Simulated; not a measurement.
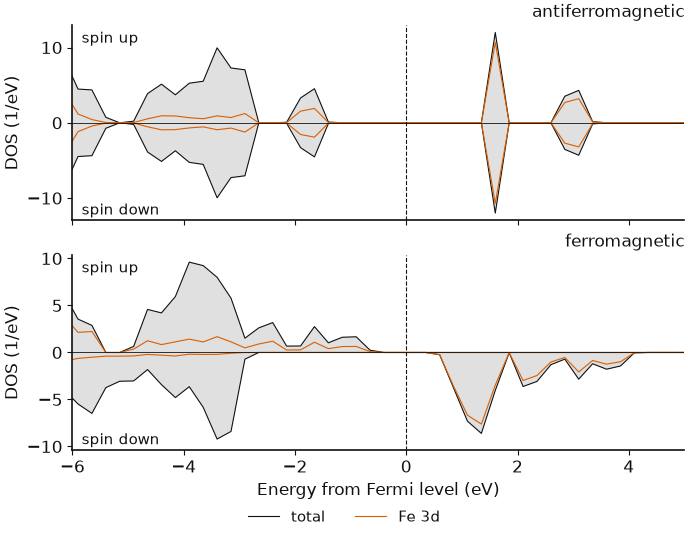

Spin-resolved densities of states of FeF3, space group R-3c (No. 167), 8 atoms in the cell, a structure borrowed from another compound, in two magnetic states on the same cell (spin down negative; each from its own Fermi level). Method: DFT with r2SCAN, PAW plane waves, spin-polarised, 5×5×5 k mesh, 500 eV cutoff, Methfessel-Paxton smearing of 0.092 eV.

### How does the magnetic order change the electronic structure?

Antiferromagnetic: net moment 0.0 μB, local moments 8.9 μB in all, gap 3.00 eV; ferromagnetic: net moment 10.0 μB, local moments 10.0 μB in all, gap 1.30 eV.

### Which of these states is lowest in energy?

The antiferromagnetic one; the ferromagnetic state lies 52 meV an atom higher. Other orders weren't compared here.

The structure was built from a prototype or by substitution, so it need not be a known phase.

Timing: two timed runs behind this (inputs of 8 atoms) took 83 s of wall time each, on one thread (processor not recorded). The program was a development build.
